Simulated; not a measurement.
The compound is ErPd₃ (space group Pm-3m, No. 221), taken as the input geometry of an electronic-structure calculation (not necessarily at equilibrium).

```cif
data_structure
_symmetry_space_group_name_H-M 'Pm-3m'
_symmetry_Int_Tables_number 221
_cell_length_a 4.1174
_cell_length_b 4.1174
_cell_length_c 4.1174
_cell_angle_alpha 90.000
_cell_angle_beta 90.000
_cell_angle_gamma 90.000
_cell_volume 69.80
loop_
_atom_site_label
_atom_site_type_symbol
_atom_site_symmetry_multiplicity
_atom_site_Wyckoff_symbol
_atom_site_fract_x
_atom_site_fract_y
_atom_site_fract_z
_atom_site_occupancy
Er1 Er 1 a 0.00000 0.00000 0.00000 1
Pd1 Pd 3 c 0.00000 0.50000 0.50000 1
```

Bonds are taken as Pd–Pd below 3.3 Å; Er is left out of the net, as the electropositive filling of the structure; no other contact counts. Simplification: prune 0- and 1-connected atoms, fold 2-connected ones into links.

Derive the underlying net.

The result is a uninodal 8-connected, three-periodic net: Pd is an 8-connected node. It is the reo net, known from the oxygen array of ReO3. It is a single net, without interpenetration.

```
node  links     point symbol  coordination sequence
  Pd      8  3^8.4^8.5^8.6^4            8 30 68 126
```

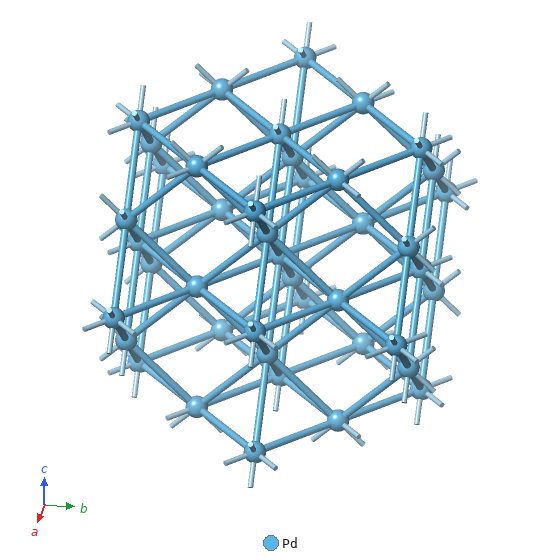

Nodes are coloured by topological kind. Short stubs are edges that leave the cut-out.

Run time: the calculation behind this (4 atoms in its input, 2 SCF iterations) needed 2.4 min of wall time on 2 threads (processor not recorded). The command was `dft run input.yaml --threads 2 --pin off --max-ram 2662MiB --backend cpu --events-out ev --progress --plain --runs-dir out`. The program was a development build.
